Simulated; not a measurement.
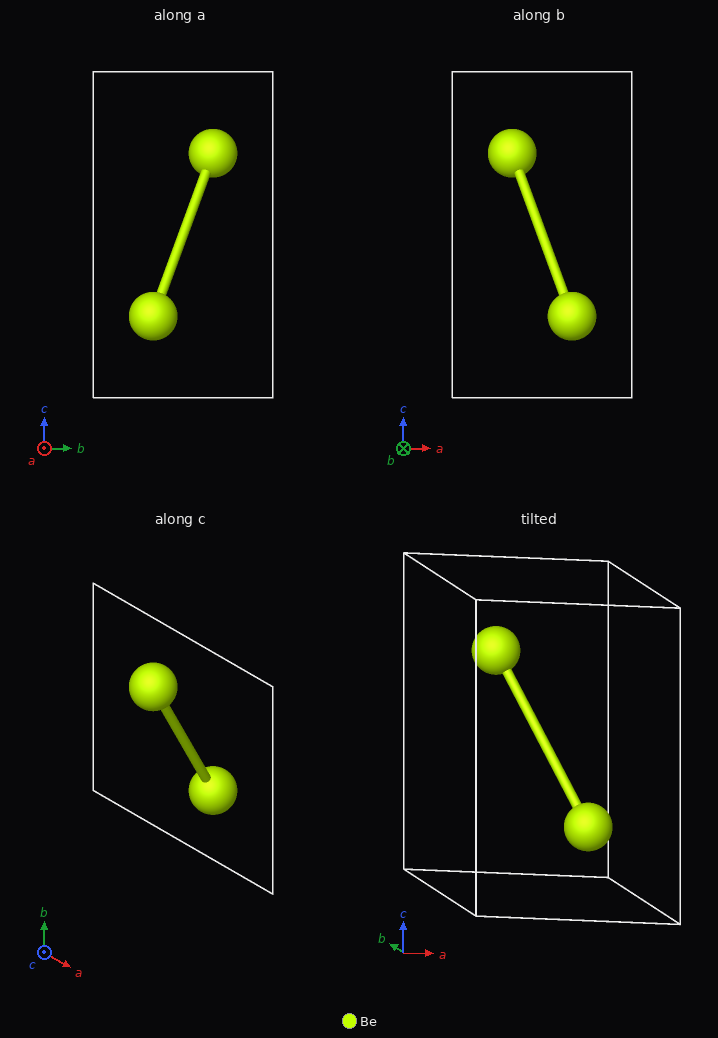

An orthographic ball-and-stick view of the structure, along the a axis, along the b axis, along the c axis and slightly off an axis. The edges of the conventional unit cell are marked.

Lattice parameters: a = 2.2643 Å, b = 2.2643 Å, c = 3.5613 Å, α = 90.000°, β = 90.000°, γ = 120.000°.

Question: Transcribe the picture into a CIF with its space group and independent sites.

Answer:
```cif
data_structure
_symmetry_space_group_name_H-M 'P 63/m m c'
_symmetry_Int_Tables_number 194
_cell_length_a 2.2643
_cell_length_b 2.2643
_cell_length_c 3.5613
_cell_angle_alpha 90.000
_cell_angle_beta 90.000
_cell_angle_gamma 120.000
_cell_volume 15.81
loop_
_atom_site_label
_atom_site_type_symbol
_atom_site_symmetry_multiplicity
_atom_site_Wyckoff_symbol
_atom_site_fract_x
_atom_site_fract_y
_atom_site_fract_z
_atom_site_occupancy
Be1 Be 2 d 0.3333 0.6667 0.7500 1
```

Provenance: a structure based on an entry of the Crystallography Open Database. Earlier steps of the study, as a rule a relaxation of our own, may have changed the cell and positions, so they can lie some per cent off the listed ones. It was run through an electronic-structure code as a DFT input.

At this level of theory the run's own cell isn't at rest (stretched, at -6 GPa), so its distances can differ from those at equilibrium, the more so the softer the solid.

Run time: the LDA single point behind this (2 atoms in its input) took 93 s (wall time) on one thread of Intel Xeon at 2.5 GHz (Skylake/Cascade Lake), with a peak memory of 0.41 GiB. The command was `dft run input.yaml --threads 1 --pin off --max-ram 2560MiB --backend cpu --events-out ev --progress --plain --runs-dir out`. The host was shared, and the program was a development build.
